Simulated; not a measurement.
**Geometry relaxation of Si$_{16}$H (part 2 of 2)**

The same run, continued: Si$_{16}$H (defect cell, 17 atoms in the cell); DFT PBEsol, scalar-relativistic, plane waves, PAW, spin-polarised; cutoff 420 eV, 2×2×2 k-mesh, Gaussian smearing of 0.05 eV, collinear spins. It belongs to a series of runs on one base structure; here: end point B relaxed.

Geometry of the input (Å; fractional positions):
```
0.0000  5.4300  5.4300
5.4300  0.0000  5.4300
5.4300  5.4300  0.0000
Si 0.0000  0.0000  0.0000
Si 0.1250  0.1250  0.1250
Si -0.0000  0.0000  0.5000
Si 0.1250  0.1250  0.6250
Si -0.0000  0.5000  0.0000
Si 0.1250  0.6250  0.1250
Si -0.0000  0.5000  0.5000
Si 0.1250  0.6250  0.6250
Si 0.5000  -0.0000  0.0000
Si 0.6250  0.1250  0.1250
Si 0.5000  0.0000  0.5000
Si 0.6250  0.1250  0.6250
Si 0.5000  0.5000  0.0000
Si 0.6250  0.6250  0.1250
Si 0.5000  0.5000  0.5000
Si 0.6250  0.6250  0.6250
H  0.2606  0.2417  0.2493
```

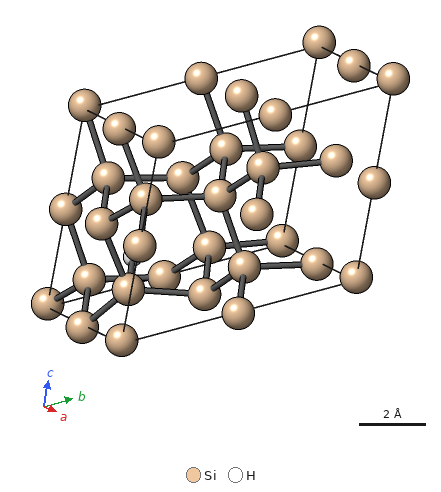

Fig. 1: The geometry at step 13 of the log (ball-and-stick view of the cell of the calculation, seen slightly off an axis).

### What the program printed, continued
```
relax step   7: F+E_penalty+E_count = -9956.57787962 eV  Δ(F+E_penalty+E_count) = -1.549e-2 eV  max|allowed force component| = 8.426e-2 eV/Å  Δτ_max = 0.0807 Å  (7 SCF iters, dr2 threshold 1.43e-6 eV, accepted)
preconditioner: auto → Kerker (q_TF=auto, 2.092 Å⁻¹)  [metal: Δε(μ)=0.035 eV  Ē_g=7.983 eV  σ=0.050 eV  W_gap=0.36  n_scr=58 (ndim 8)  ℏωp=16.7 eV  f_vac=0.000  D(μ)=7.72/eV (n_scr^D=58)]
spin=Collinear: Kerker preconditioning applied to the charge; magnetization (m = ρ↑ − ρ↓) channel mixes plain (no charge-response kernel on spin).
  greatest PAW one-centre occupation: 0.645 electrons in one spin orbital (limit 2), on the Si atom at site 0 (counted from 0), in its partial waves of l = 0
relax step   8: F+E_penalty+E_count = -9956.62600923 eV  Δ(F+E_penalty+E_count) = -4.813e-2 eV  max|allowed force component| = 8.153e-2 eV/Å  Δτ_max = 0.1574 Å  (7 SCF iters, dr2 threshold 7.10e-6 eV, accepted)
preconditioner: auto → Kerker (q_TF=auto, 2.092 Å⁻¹)  [metal: Δε(μ)=0.006 eV  Ē_g=7.987 eV  σ=0.050 eV  W_gap=0.07  n_scr=58 (ndim 8)  ℏωp=16.7 eV  f_vac=0.000  D(μ)=10.38/eV (n_scr^D=64)]
spin=Collinear: Kerker preconditioning applied to the charge; magnetization (m = ρ↑ − ρ↓) channel mixes plain (no charge-response kernel on spin).
  greatest PAW one-centre occupation: 0.658 electrons in one spin orbital (limit 2), on the Si atom at site 0 (counted from 0), in its partial waves of l = 0
relax step   9: F+E_penalty+E_count = -9956.51850738 eV  Δ(F+E_penalty+E_count) = +1.075e-1 eV  max|allowed force component| = 9.556e-1 eV/Å  Δτ_max = 0.1936 Å  (8 SCF iters, dr2 threshold 6.22e-6 eV, rejected (line search))
preconditioner: auto → Kerker (q_TF=auto, 2.092 Å⁻¹)  [metal: Δε(μ)=0.015 eV  Ē_g=7.970 eV  σ=0.050 eV  W_gap=0.17  n_scr=58 (ndim 8)  ℏωp=16.7 eV  f_vac=0.000  D(μ)=8.40/eV (n_scr^D=58)]
spin=Collinear: Kerker preconditioning applied to the charge; magnetization (m = ρ↑ − ρ↓) channel mixes plain (no charge-response kernel on spin).
  greatest PAW one-centre occupation: 0.649 electrons in one spin orbital (limit 2), on the Si atom at site 0 (counted from 0), in its partial waves of l = 0
relax step  10: F+E_penalty+E_count = -9956.63696956 eV  Δ(F+E_penalty+E_count) = -1.096e-2 eV  max|allowed force component| = 1.206e-1 eV/Å  Δτ_max = 0.0772 Å  (9 SCF iters, accepted)
preconditioner: auto → Resta (q_TF=auto, 2.092 Å⁻¹)  ε∞=5.4  [insulator: Δε(μ)=0.050 eV  Ē_g=7.977 eV  σ=0.050 eV  W_gap=0.52  n_scr=58 (ndim 8)  ℏωp=16.7 eV  f_vac=0.000  D(μ)=6.14/eV (n_scr^D=26)  ε∞_Penn≈5.4]
spin=Collinear: Resta preconditioning applied to the charge; magnetization (m = ρ↑ − ρ↓) channel mixes plain (no charge-response kernel on spin).
preconditioner: auto → Kerker (q_TF=auto, 2.092 Å⁻¹)  [metal: Δε(μ)=0.040 eV  Ē_g=7.976 eV  σ=0.050 eV  W_gap=0.42  n_scr=58 (ndim 8)  ℏωp=16.7 eV  f_vac=0.000  D(μ)=6.77/eV (n_scr^D=50)]
spin=Collinear: Kerker preconditioning applied to the charge; magnetization (m = ρ↑ − ρ↓) channel mixes plain (no charge-response kernel on spin).
  greatest PAW one-centre occupation: 0.652 electrons in one spin orbital (limit 2), on the Si atom at site 0 (counted from 0), in its partial waves of l = 0
relax step  11: F+E_penalty+E_count = -9956.64273938 eV  Δ(F+E_penalty+E_count) = -5.770e-3 eV  max|allowed force component| = 9.418e-2 eV/Å  Δτ_max = 0.0600 Å  (6 SCF iters, dr2 threshold 1.36e-5 eV, accepted)
preconditioner: auto → Resta (q_TF=auto, 2.092 Å⁻¹)  ε∞=5.4  [insulator: Δε(μ)=0.086 eV  Ē_g=7.979 eV  σ=0.050 eV  W_gap=0.77  n_scr=58 (ndim 8)  ℏωp=16.7 eV  f_vac=0.000  D(μ)=4.07/eV (n_scr^D=14)  ε∞_Penn≈5.4]
spin=Collinear: Resta preconditioning applied to the charge; magnetization (m = ρ↑ − ρ↓) channel mixes plain (no charge-response kernel on spin).
  greatest PAW one-centre occupation: 0.653 electrons in one spin orbital (limit 2), on the Si atom at site 0 (counted from 0), in its partial waves of l = 0
relax step  12: F+E_penalty+E_count = -9956.64544514 eV  Δ(F+E_penalty+E_count) = -2.706e-3 eV  max|allowed force component| = 4.586e-2 eV/Å  Δτ_max = 0.0170 Å  (6 SCF iters, dr2 threshold 5.41e-6 eV, accepted)
preconditioner: auto → Resta (q_TF=auto, 2.092 Å⁻¹)  ε∞=5.4  [insulator: Δε(μ)=0.089 eV  Ē_g=7.979 eV  σ=0.050 eV  W_gap=0.79  n_scr=58 (ndim 8)  ℏωp=16.7 eV  f_vac=0.000  D(μ)=4.02/eV (n_scr^D=14)  ε∞_Penn≈5.4]
spin=Collinear: Resta preconditioning applied to the charge; magnetization (m = ρ↑ − ρ↓) channel mixes plain (no charge-response kernel on spin).
relax step  13: F+E_penalty+E_count = -9956.64640857 eV  Δ(F+E_penalty+E_count) = -9.634e-4 eV  max|allowed force component| = 1.701e-2 eV/Å  Δτ_max = 0.0121 Å  (7 SCF iters, accepted)
Magnetization: 0.7390 μB (32.8695 up, 32.1305 down)
Absolute magnetization: 0.7514 μB (∫|ρ↑−ρ↓|, with the PAW one-centre terms)
Spin contamination: 0.0072 ħ² per cell (⟨S²⟩ above its minimum at these occupations)
Per-site moments (μB) at R_I (Å): [(0.08772162561378896, 0.9714992367258356), (0.012901383765587906, 0.967811285599254), (0.004038469071911949, 0.967783954969934), (0.012902297409162435, 0.967783954969934), (0.003977419858674133, 0.9679866098881026), (0.012880722559420691, 0.9679547464812766), (0.0039911800462032986, 0.9679291238025419), (0.0015876758385581355, 0.9684066178928208), (0.02570797097629676, 0.9619841836731913), (0.00776560126344634, 0.6776128270841972), (0.025696667688218405, 0.9619460373218038), (0.0056422074605030695, 0.9619710849454762), (0.025688837751784654, 0.9620405979906205), (0.005599695779076899, 0.9619841836731913), (0.002316616966647528, 0.9711308498588221), (0.005608138992284604, 0.9619460373218038), (0.08386679014105164, 0.6776128270841972)]
Free energy (F): -9956.646409 eV
Harris-Foulkes:  -9956.646409 eV  (|F-HF|=2.91e-11)
[...]
Internal energy: -9956.640921 eV  (E = F + TS)
E sigma→0 (E₀):  -9956.643665 eV
Entropy (-TS):   -0.005487 eV (-0.323 meV/atom)
Fermi energy:    6.204980 eV
--- Per-component energies (eV) ---
  E_band       = 77.087210
  E_kinetic    = 662.729623
  E_local      = -441.707401  (includes V_loc(G=0)·N_el)
  E_nonlocal   = 417.570198
  E_hartree    = 120.299467
  E_xc         = -884.217085
  E_vxc        = -761.598694  (∫ρ·V_xc dr)
  E_paw        = -7984.026598  (= ΣΔE_a)
  E_vpaw       = -40.504496  (= ΣTr[D̂ρ^β])
  E_aug_tail   = -0.000978  (compensation charges beyond the density's cutoff)
  E_ewald      = -1847.793118
  E_core_change = 0.504971  (= ΣΔE_core)
  E_smearing   = -0.005487  (= −TS)
  E_closure    = -0.000000  (closes the sum)
  Σ components = -9956.646409   (vs F -9956.646409, Δ=0.00e0)
--- Forces (eV/Å), atoms counted from 1 ---
  atom   1  Si     0.00359215    -0.00482342     0.00019602
  atom   2  Si     0.01229904     0.00019414     0.00317099
  atom   3  Si    -0.00404712     0.00333600    -0.01232910
  atom   4  Si     0.00088257    -0.01052107     0.00140301
  atom   5  Si    -0.00328018    -0.00557473     0.00311243
  atom   6  Si    -0.00465900     0.00399840    -0.01637684
  atom   7  Si     0.00674464     0.00304212     0.00354647
  atom   8  Si     0.00293095    -0.00195613    -0.00360588
  atom   9  Si    -0.00532811    -0.00602310    -0.00522487
  atom  10  Si     0.00880735    -0.01234286    -0.00280204
  atom  11  Si     0.00728993     0.00625368    -0.00619802
  atom  12  Si    -0.01001600     0.01138512     0.01700673
  atom  13  Si     0.00151080    -0.00124166     0.00229017
  atom  14  Si    -0.01410342     0.01377252     0.01305160
  atom  15  Si     0.01514833    -0.01598675    -0.01529136
  atom  16  Si    -0.01458515     0.01409833     0.01170796
  atom  17  H     -0.00318714     0.00238985     0.00634312
  max |Σ_I F_I| component: 4.37e-7 eV/Å
--- Relaxed structure (13 steps of the walk, 12 accepted, 0 SCFs on fresh bases) ---
  F+E_penalty+E_count = -9956.64640857 eV   max|allowed force component| = 1.701e-2 eV/Å
  atoms:
    - { symbol: Si, position: [-0.02808484383778633, 0.009249454484016215, 0.009401468042723325] }
    - { symbol: Si, position: [0.12088147709684999, 0.12214980102691353, 0.12238175763465817] }
    - { symbol: Si, position: [0.010406304438842363, -0.0027729062983341754, 0.4961851202786108] }
    - { symbol: Si, position: [0.12093498930563193, 0.1221569119255814, 0.634522784658333] }
    - { symbol: Si, position: [0.01018088351853838, 0.49603106414514986, -0.0025063613270506213] }
    - { symbol: Si, position: [0.12067174230592537, 0.6344805519648391, 0.12242373344236857] }
    - { symbol: Si, position: [0.010225681707975887, 0.49601695722647154, 0.4962801681650484] }
    - { symbol: Si, position: [0.13101977925468666, 0.6228190693162282, 0.6230846397394885] }
    - { symbol: Si, position: [0.498798704721599, -0.007045273502831406, -0.006459944859710132] }
    - { symbol: Si, position: [0.5600525355454197, 0.14632860554473, 0.146864299526684] }
    - { symbol: Si, position: [0.4988425520547112, -0.007054465613598154, 0.514761171991642] }
    - { symbol: Si, position: [0.6344085693877055, 0.12160984717883833, 0.6220281141592884] }
    - { symbol: Si, position: [0.498574082755267, 0.5144261006364854, -0.006458652513595453] }
    - { symbol: Si, position: [0.6341864086712152, 0.6214512399479468, 0.12241671494901141] }
    - { symbol: Si, position: [0.5072432501623556, 0.49711163721237006, 0.4978901367337759] }
    - { symbol: Si, position: [0.634234956002313, 0.6214555507890542, 0.6220275467106645] }
    - { symbol: H, position: [0.2980606369087496, 0.23325240401613942, 0.23445727266806032] }
```

### Trajectory as extended XYZ (Å, eV, eV/Å), 6 of the 13 frames kept, from step=1 to step=13
```
17
Lattice="0.0000 5.4300 5.4300 5.4300 0.0000 5.4300 5.4300 5.4300 0.0000" Properties=species:S:1:pos:R:3:forces:R:3 step=1 energy=-9956.51761
Si    0.0000    0.0000    0.0000   -0.0155   0.0169   0.0058
Si    1.3575    1.3575    1.3575    0.2629   0.2907   0.2794
Si    2.7150    2.7150    0.0000    0.0033  -0.0031   0.0766
Si    4.0725    4.0725    1.3575   -0.2932  -0.2652   0.2831
Si    2.7150    0.0000    2.7150    0.0011   0.0829  -0.0022
Si    4.0725    1.3575    4.0725   -0.2633   0.2646  -0.2476
Si    5.4300    2.7150    2.7150   -0.0821  -0.0011  -0.0025
Si    6.7875    4.0725    4.0725    0.0969  -0.0971  -0.0958
Si    0.0000    2.7150    2.7150    0.0655   0.0004   0.0035
Si    1.3575    4.0725    4.0725    0.3177  -0.3163  -0.3288
Si    2.7150    5.4300    2.7150   -0.0004  -0.0646   0.0033
Si    4.0725    6.7875    4.0725   -0.1047   0.1046  -0.1066
Si    2.7150    2.7150    5.4300   -0.0027   0.0023  -0.0715
Si    4.0725    4.0725    6.7875   -0.1006  -0.1038   0.1011
Si    5.4300    5.4300    5.4300   -0.0021   0.0023   0.0005
Si    6.7875    6.7875    6.7875    0.1041   0.1010   0.1016
H     2.6659    2.7690    2.7275    0.0131  -0.0146   0.0000
17
Lattice="0.0000 5.4300 5.4300 5.4300 0.0000 5.4300 5.4300 5.4300 0.0000" Properties=species:S:1:pos:R:3:forces:R:3 step=3 energy=-9956.55789
Si    0.0065   -0.0071   -0.0030   -0.0060   0.0065   0.0031
Si    1.3747    1.3792    1.3773    0.0019  -0.0076  -0.0041
Si    2.7109    2.7190    0.0011   -0.0030   0.0035  -0.0003
Si    4.0503    4.0548    1.3780    0.0065  -0.0029  -0.0036
Si    2.7127    0.0049    2.7175   -0.0037   0.0044   0.0005
Si    4.0559    1.3743    4.0582    0.0098  -0.0103   0.0037
Si    5.4255    2.7175    2.7177   -0.0037   0.0042   0.0004
Si    6.7889    4.0715    4.0683    0.0040  -0.0042  -0.0019
Si   -0.0057    2.7156    2.7124   -0.0110   0.0053   0.0030
Si    1.3866    4.0436    4.0415    0.0178  -0.0182  -0.0149
Si    2.7146    5.4362    2.7126   -0.0049   0.0117   0.0029
Si    4.0631    6.7973    4.0682    0.0014  -0.0017  -0.0018
Si    2.7163    2.7141    5.4319   -0.0056   0.0059   0.0068
Si    4.0631    4.0713    6.7939    0.0015  -0.0041   0.0007
Si    5.4260    5.4344    5.4311   -0.0024   0.0027   0.0004
Si    6.7890    6.7973    6.7939    0.0039  -0.0017   0.0007
H     2.6874    2.7451    2.7269   -0.0064   0.0068   0.0044
17
Lattice="0.0000 5.4300 5.4300 5.4300 0.0000 5.4300 5.4300 5.4300 0.0000" Properties=species:S:1:pos:R:3:forces:R:3 step=6 energy=-9956.56239
Si    0.0234   -0.0252   -0.0144   -0.0004   0.0001   0.0030
Si    1.3704    1.3724    1.3713   -0.0169  -0.0124  -0.0098
Si    2.7075    2.7221    0.0047    0.0010  -0.0012  -0.0012
Si    4.0557    4.0579    1.3733    0.0116   0.0166  -0.0094
Si    2.7110    0.0118    2.7208    0.0022  -0.0006  -0.0017
Si    4.0683    1.3618    4.0685    0.0112  -0.0116   0.0162
Si    5.4192    2.7191    2.7213    0.0007  -0.0022  -0.0015
Si    6.7879    4.0726    4.0686   -0.0057   0.0057   0.0057
Si   -0.0137    2.7113    2.7064   -0.0033  -0.0023  -0.0037
Si    1.4111    4.0191    4.0172    0.0373  -0.0371  -0.0378
Si    2.7188    5.4449    2.7069    0.0023   0.0035  -0.0034
Si    4.0614    6.7993    4.0711   -0.0037   0.0039   0.0048
Si    2.7224    2.7082    5.4365    0.0035  -0.0033   0.0025
Si    4.0606    4.0744    6.7954   -0.0047   0.0044   0.0044
Si    5.4238    5.4368    5.4325    0.0038  -0.0038  -0.0044
Si    6.7860    6.8000    6.7953   -0.0044   0.0047   0.0042
H     2.6521    2.7826    2.7523   -0.0347   0.0356   0.0321
17
Lattice="0.0000 5.4300 5.4300 5.4300 0.0000 5.4300 5.4300 5.4300 0.0000" Properties=species:S:1:pos:R:3:forces:R:3 step=8 energy=-9956.62601
Si    0.0792   -0.0828   -0.0661    0.0534  -0.0708   0.0373
Si    1.3458    1.3432    1.3437   -0.0120  -0.0145  -0.0138
Si    2.6984    2.7309    0.0199    0.0046  -0.0095  -0.0406
Si    4.0817    4.0802    1.3486    0.0270   0.0251  -0.0273
Si    2.7037    0.0343    2.7271    0.0267  -0.0539   0.0011
Si    4.1086    1.3211    4.1018   -0.0564   0.0554  -0.0586
Si    5.3978    2.7266    2.7281    0.0528  -0.0280   0.0049
Si    6.7847    4.0760    4.0715   -0.0309   0.0313   0.0264
Si   -0.0428    2.6928    2.6835   -0.0508  -0.0342  -0.0380
Si    1.5085    3.9222    3.9183    0.0403  -0.0360  -0.0629
Si    2.7374    5.4764    2.6847    0.0304   0.0451  -0.0326
Si    4.0560    6.8054    4.0836   -0.0313   0.0340   0.0507
Si    2.7437    2.6877    5.4548    0.0625  -0.0609   0.0815
Si    4.0524    4.0850    6.8011   -0.0492   0.0565   0.0346
Si    5.4195    5.4414    5.4354    0.0300  -0.0295  -0.0288
Si    6.7752    6.8085    6.8005   -0.0569   0.0489   0.0314
H     2.5162    2.9200    2.8908   -0.0403   0.0411   0.0347
17
Lattice="0.0000 5.4300 5.4300 5.4300 0.0000 5.4300 5.4300 5.4300 0.0000" Properties=species:S:1:pos:R:3:forces:R:3 step=11 energy=-9956.64274
Si    0.1178   -0.1175   -0.1201   -0.0920   0.0942   0.0830
Si    1.3237    1.3218    1.3177    0.0277  -0.0268  -0.0474
Si    2.6808    2.7500    0.0364   -0.0301   0.0264   0.0585
Si    4.1089    4.1064    1.3178    0.0265  -0.0277  -0.0447
Si    2.6786    0.0456    2.7465   -0.0333   0.0276   0.0502
Si    4.1102    1.3206    4.1038    0.0438  -0.0414  -0.0246
Si    5.3862    2.7520    2.7463   -0.0328   0.0294   0.0498
Si    6.7636    4.0969    4.0949    0.0269  -0.0228  -0.0470
Si   -0.0752    2.6700    2.6689    0.0173   0.0273   0.0449
Si    1.5888    3.8407    3.8427    0.0307  -0.0276  -0.0506
Si    2.7601    5.5047    2.6687   -0.0296  -0.0164   0.0448
Si    4.0379    6.8214    4.1114    0.0199  -0.0163  -0.0515
Si    2.7605    2.6693    5.5040   -0.0331   0.0309  -0.0100
Si    4.0345    4.1112    6.8263    0.0294  -0.0321  -0.0462
Si    5.4048    5.4548    5.4560   -0.0193   0.0157   0.0367
Si    6.7486    6.8243    6.8258    0.0357  -0.0248  -0.0450
H     2.5361    2.8969    2.8805    0.0122  -0.0155  -0.0008
17
Lattice="0.0000 5.4300 5.4300 5.4300 0.0000 5.4300 5.4300 5.4300 0.0000" Properties=species:S:1:pos:R:3:forces:R:3 step=13 energy=-9956.64641
Si    0.1013   -0.1015   -0.1023    0.0036  -0.0048   0.0002
Si    1.3278    1.3209    1.3197    0.0123   0.0002   0.0032
Si    2.6792    2.7508    0.0414   -0.0040   0.0033  -0.0123
Si    4.1088    4.1021    1.3200    0.0009  -0.0105   0.0014
Si    2.6798    0.0417    2.7487   -0.0033  -0.0056   0.0031
Si    4.1100    1.3200    4.1005   -0.0047   0.0040  -0.0164
Si    5.3882    2.7503    2.7489    0.0067   0.0030   0.0035
Si    6.7653    4.0948    4.0933    0.0029  -0.0020  -0.0036
Si   -0.0733    2.6734    2.6702   -0.0053  -0.0060  -0.0052
Si    1.5920    3.8386    3.8356    0.0088  -0.0123  -0.0028
Si    2.7568    5.5039    2.6704    0.0073   0.0063  -0.0062
Si    4.0380    6.8225    4.1052   -0.0100   0.0114   0.0170
Si    2.7583    2.6722    5.5006    0.0015  -0.0012   0.0023
Si    4.0392    4.1084    6.8181   -0.0141   0.0138   0.0131
Si    5.4029    5.4579    5.4536    0.0151  -0.0160  -0.0153
Si    6.7521    6.8215    6.8184   -0.0146   0.0141   0.0117
H     2.5397    2.8916    2.8850   -0.0032   0.0024   0.0063
```

### Summary

- outcome: converged
- electrons treated: 65
- free energy: −9956.6464 eV
- Fermi energy: 6.205 eV
- net moment of the cell: 0.74 μB
- integrated absolute moment: 0.75 μB
- final volume: 320.21 Å³
- largest force (length of the vector) at the end: 0.027 eV/Å
- hardware: 2 threads of Intel Xeon (Granite Rapids), 16 GiB of memory available, shared host
- wall time: 50 s (CPU time 96 s)
- peak memory: 0.74 GiB

### Notes

The k-point mesh may be coarse for a cell of this size, so the results may not be converged.
